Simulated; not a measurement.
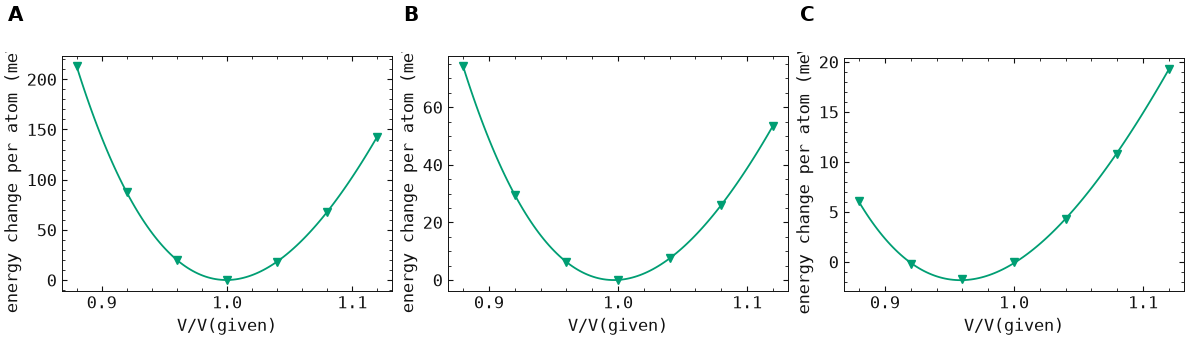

Each panel shows the energy change per atom against V/V(given) for one of these solids: Bi, Fd-3m (No. 227), 48.5 Å³/atom; Mo, P6/mmm (No. 191), 16.1 Å³/atom; Sc, Fd-3m (No. 227), 35.5 Å³/atom.

How it was computed, with an electronic-structure code: plane-wave DFT, scalar-relativistic PAW made under PBE with cores redone for the functional, no dispersion; the given relaxed cell is scaled uniformly, energy at zero smearing counts from the unscaled cell, pressure at the given Fermi-Dirac smearing is positive in compression. Level: PBE, no spin polarisation.

Match the panels to the solids.

A is Mo (energy change per atom from 0 meV to 213 meV, V0 16.12 Å³/atom, B0 238 GPa); B is Bi (energy change per atom from 0.00 meV to 74.22 meV, V0 48.35 Å³/atom, B0 28.6 GPa); C is Sc (energy change per atom from −1.75 meV to 19.33 meV, V0 34.02 Å³/atom, B0 9.34 GPa).

Timing: 21 timed runs behind this (PBE equation of state; inputs of 2 to 3 atoms) took 7.1 to 12 s of wall time each (median 10 s), on one thread (processor not recorded). The program was a development build.
